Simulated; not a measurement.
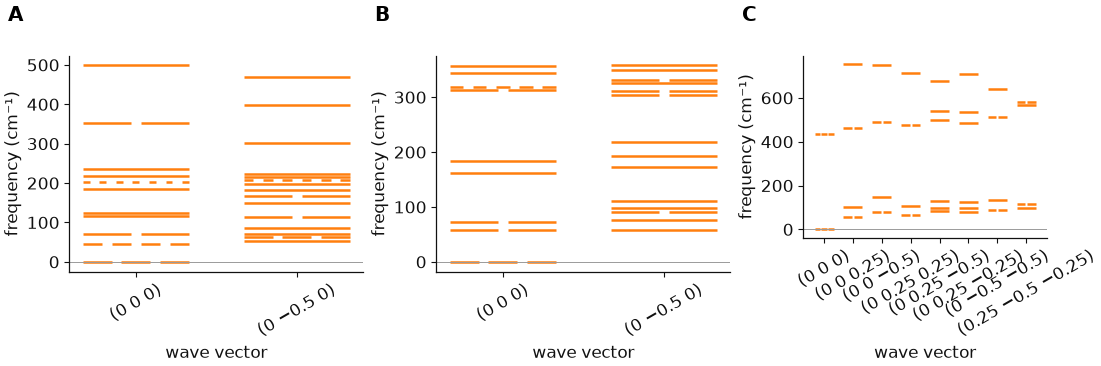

Each panel shows the phonon frequencies at several wave vectors (in fractions of the reciprocal vectors of the given cell) for one of these solids: BeZn₃Se₄, P3m1 (No. 156), 22.0 Å³/atom; InGa₂P₃, P3m1 (No. 156), 22.7 Å³/atom; KH, Fm-3m (No. 225), 23.1 Å³/atom.

Calculation: harmonic phonon frequencies at the irreducible points of a q mesh with atoms at rest in the given cell, q in fractions of the reciprocal cell vectors, no long-range term at q = 0, imaginary frequencies are negative, the first points where there are many; plane waves with PAW datasets. Level: PBE, no spin polarisation.

### Which panel belongs to which solid?

A is BeZn₃Se₄ (modes from 0.0 to 499.0 cm⁻¹); B is InGa₂P₃ (modes from 0.0 to 358.1 cm⁻¹); C is KH (modes from 0.0 to 755.6 cm⁻¹).

For BeZn₃Se₄, limits of the calculation: response not fully shown to be converged on the k mesh.

For InGa₂P₃, limits of the calculation: response not fully shown to be converged on the k mesh; vibrations at or below zero.

Time and hardware: 3 timed runs behind this (PBE phonon) needed 4.7 to 15 min of wall time each, on 1 to 4 threads of Arm Neoverse N1 or Intel Xeon 6975P-C (Granite Rapids). The hosts were shared, so the times are rough. The program was a development build.
